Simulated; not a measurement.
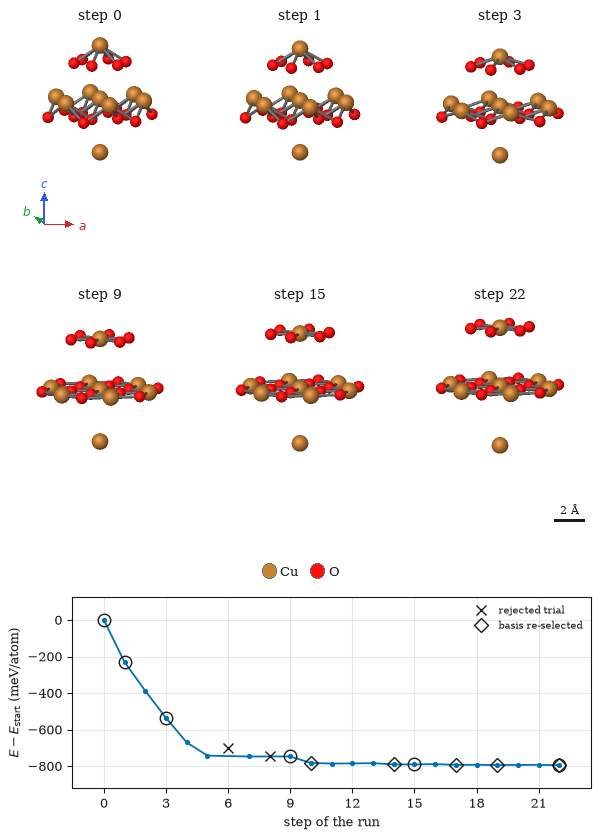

Frames of a relaxation of a crystal of CuO$_{2}$ (a generated structure, set up in P6mm) (coarse preliminary run), marked on the history of the run. A ball-and-stick model of the atoms within 4.2 Å of the atom that moves most (axes of the cell of the calculation), seen slightly off an axis.

Method: DFT PBE, scalar-relativistic, plane waves, PAW.

Input file:
```yaml
crystal:
  lattice:
    - [3.12069406, 0.0, 0.0]
    - [-1.56034703, 2.70260034, 0.0]
    - [0.0, 0.0, 3.65940694]
  atoms:
    - { symbol: Cu, position: [0.0, 0.0, 0.69792492], spin: 1.0 }
    - { symbol: O, position: [0.33333333, 0.66666667, 0.38056694] }
    - { symbol: O, position: [0.66666667, 0.33333333, 0.38056694] }
basis:
  ecutwfc: 420
kpoints:
  mp_grid: { grid: [6, 6, 6] }
hamiltonian:
  xc: pbe
scf:
  occupations: { method: gaussian, width: 0.1 }
  lower_state_search: "off"
output:
  forces: true
  stress: true
  eigenvalues: true
  populations: true
magnetization:
  spin_polarized: true
relax:
  adjacent_minimum: "off"
  f_tol: 0.04
  max_steps: 70
  cell: { stress_tol: 0.4 }
```

Run as
```bash
dft run input.yaml --threads 1 --pin off --max-ram 2560MiB --backend cpu --events-out ev --progress --plain --runs-dir out
```

> What happens along the run?

Cu1 moves most relative to the cell: 0.85 Å along −c. Largest moves by element: Cu 0.85 Å, O 0.43 Å. Cell: a = b 3.121 → 3.513 Å (+12.6 %), c 3.659 → 4.031 Å (+10.1 %). Volume +39.6 %. Some distances before and after: Cu1–O2 2.144 → 2.028 Å. Among the angles between lasting bonds that change: O2–Cu1–O3 114.4° → 180.0°, Cu1–O3–Cu1 93.4° → 120.0°, O2–Cu1–O2 93.4° → 120.0°. The space group (tolerance 0.01 Å) goes from P6mm (No. 183) to P6/mmm (No. 191). Over 15 accepted moves (22 points after the start) the energy falls by 795 meV per atom. Largest force component: 0.074 eV/Å at the start, under 0.0001 eV/Å at the end. Pressure: 26.70 GPa at the start and 0.12 GPa at the end. The line search rejected the trial steps at points 6, 8 of the run, counted from 0. At 5 points the geometry stayed and the basis and grid were re-selected for the new cell (energy shift of 35.7 meV per atom at most each time). The program noted that the starting moments weren't kept. The run may lie on a higher electronic state than the lowest, so the end point isn't shown to be the ground-state structure. The run took 74 s on 1 thread of Intel(R) Xeon(R) 6975P-C (Granite Rapids), on a shared host, peak memory 0.39 GiB. Energy changes below include the shifts from bases selected anew. From step 0 to 1: Cu1 moves most (0.04 Å), volume +6.7 %, energy −231 meV per atom. From step 1 to 3: Cu1 moves most (0.26 Å), volume +7.9 %, energy −305 meV per atom. From step 3 to 9: Cu1 moves most (0.44 Å), volume +3.7 %, energy −211 meV per atom. From step 9 to 15: volume +9.2 %, energy −43.5 meV per atom. From step 15 to 22: volume +7.1 %, energy −4.6 meV per atom.

| step | E − E(0), meV/atom | largest force component, eV/Å | pressure, GPa | volume, Å³/atom | note |
| --- | --- | --- | --- | --- | --- |
| 0 | 0.00 | 0.0737 | 26.70 | 10.288 |  |
| 1 | -231.30 | 1.0701 | 9.97 | 10.977 |  |
| 2 | -388.04 | 1.5101 | -2.38 | 11.492 |  |
| 3 | -536.09 | 1.6585 | -4.15 | 11.839 |  |
| 4 | -670.25 | 1.2208 | -4.09 | 11.958 |  |
| 5 | -742.27 | 0.2837 | 2.27 | 11.920 |  |
| 6 | -702.54 | 0.4122 | -10.97 | 13.247 | rejected |
| 7 | -747.02 | 0.0211 | 0.15 | 12.194 |  |
| 8 | -744.79 | 0.0759 | 2.17 | 12.334 | rejected |
| 9 | -746.78 | 0.0082 | 0.06 | 12.283 |  |
| 10 | -782.45 | 0.0081 | 4.09 | 12.283 | same geometry, new basis |
| 11 | -785.60 | 0.0238 | 1.46 | 12.610 |  |
| 12 | -785.12 | 0.0031 | 0.29 | 12.917 |  |
| 13 | -783.41 | 0.0015 | -0.07 | 13.171 |  |
| 14 | -790.67 | 0.0015 | 0.16 | 13.171 | same geometry, new basis |
| 15 | -790.28 | 0.0002 | 0.14 | 13.411 |  |
| 16 | -788.61 | 0.0001 | -0.02 | 13.713 |  |
| 17 | -793.08 | 0.0001 | 0.17 | 13.713 | same geometry, new basis |
| 18 | -792.20 | 0.0000 | -0.06 | 14.001 |  |
| 19 | -794.00 | 0.0000 | 0.13 | 14.001 | same geometry, new basis |
| 20 | -793.25 | 0.0001 | 0.08 | 14.233 |  |
| 21 | -792.62 | 0.0000 | 0.01 | 14.359 |  |
| 22 | -794.84 | 0.0000 | 0.12 | 14.359 | same geometry, new basis |
